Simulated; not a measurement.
Structure (in its standard cell), the end point of a relaxation with the program, DFT, PBEsol, plane waves (420 eV) with PAW, scalar-relativistic; the starting structure was generated, so it need not be a known form of this composition:

```
CELL_PARAMETERS angstrom
4.64159 0.00000 0.00000
-2.32080 4.01974 0.00000
0.00000 0.00000 2.58334
ATOMIC_POSITIONS crystal
W 0.00000 0.00000 0.00000
W 0.33333 0.66667 0.50000
W 0.66667 0.33333 0.50000
```

### What does the kinematic electron diffraction pattern along [310] look like at 80 kV (B = 1 Å²)?

The spots form a rectangular net whose two shortest vectors correspond to d = 2.58 Å and 1.52 Å, 90.0° apart. They are 0 0 1 and 1 -3 0 (itself too weak to see). The pattern has symmetry 2mm. Reflections such as 1 -3 0, 1 -3 -2, 1 -3 2 are allowed by the space group alone, but for these atoms absent or too weak to see.

Strongest reflections with d > 0.80 Å, one of each family (|F|² from tabulated Gaussian fits of the electron scattering factors, times a small damping for the curvature of the Ewald sphere):

| hkl | d (Å) | I (strongest = 100) |
| --- | --- | --- |
| 0 0 2 | 1.292 | 100 |
| 0 0 1 | 2.583 | 47 |
| 1 -3 1 | 1.310 | 46 |
| 0 0 3 | 0.861 | 3 |

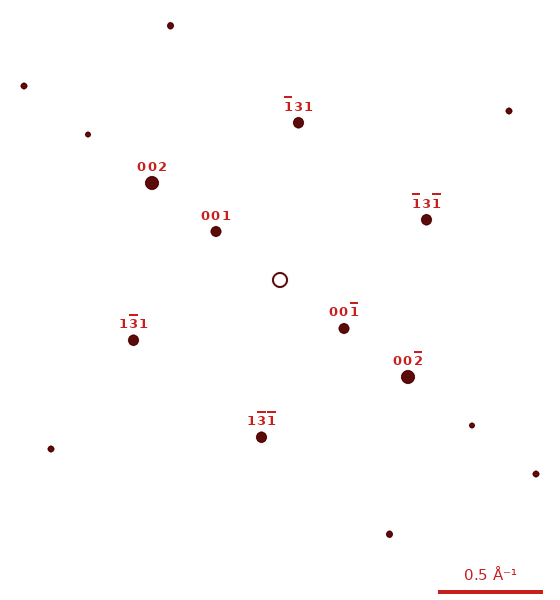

Calculated pattern, seen from the source side with [310] pointing towards the source.

Run time: the PBEsol relaxation behind this (3 atoms in its input) took 12 s of wall time on 2 threads of Intel Xeon Platinum 8488C (Sapphire Rapids). The host was shared, so the time is rough. The program was a development build.
